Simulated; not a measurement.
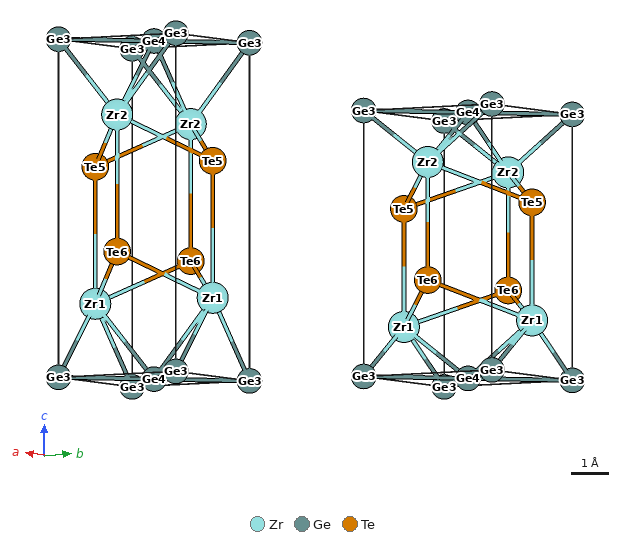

Two geometries of crystalline ZrGeTe (built on the PbFCl type), drawn at one scale. One is the start of a relaxation, the other its converged end. The picture is a ball-and-stick view of the cell of the calculation, seen from a free direction.

Theory: DFT PBE, scalar-relativistic, plane waves, PAW. Set-up: plane-wave cutoff 420 eV; k-point mesh 8 × 8 × 4; occupations gaussian; smearing width 0.05 eV; no spin polarisation; cell and atoms relaxed; force threshold 0.01 eV/Å; at most 60 steps.

Which one is relaxed?

Answer. The left one is the relaxed one. The largest moves relative to the cell, 0.24 Å, are those of Zr1 and Zr2. Zr1 goes along +c. By element the largest moves are Zr 0.24 Å, Te 0.12 Å. Ge stays in place. The volume changes by +6.6 %, with a = b 4.165 → 3.814 Å (−8.4 %), c 7.344 → 9.337 Å (+27.1 %). Some distances before and after: Zr1–Te5 3.260 → 3.784 Å, Zr1–Ge3 2.573 → 2.884 Å, Ge3–Ge4 2.945 → 2.697 Å, Zr1–Te6 3.131 → 2.963 Å. Among the angles between lasting bonds that change: Zr1–Te6–Zr1 140.4° → 131.1°, Zr1–Te6–Zr2 109.8° → 114.5°, Zr1–Te6–Zr1 83.4° → 80.1°. The space group stays P4/nmm (No. 129). The energy falls by 649 meV per atom in 15 accepted moves (18 points after the start). The largest force component goes from 4.8 to 0.00026 eV/Å. The pressure goes from 13.68 to 0.01 GPa. The SCF was repeated 3 times at an unchanged geometry on a basis and grid sized afresh for the cell, which shifted the energy by 4.3 meV per atom at most. The run took 30 s on 4 threads of AMD EPYC 9R45 96-Core Processor (Zen 5), on a shared host, peak memory 0.73 GiB.
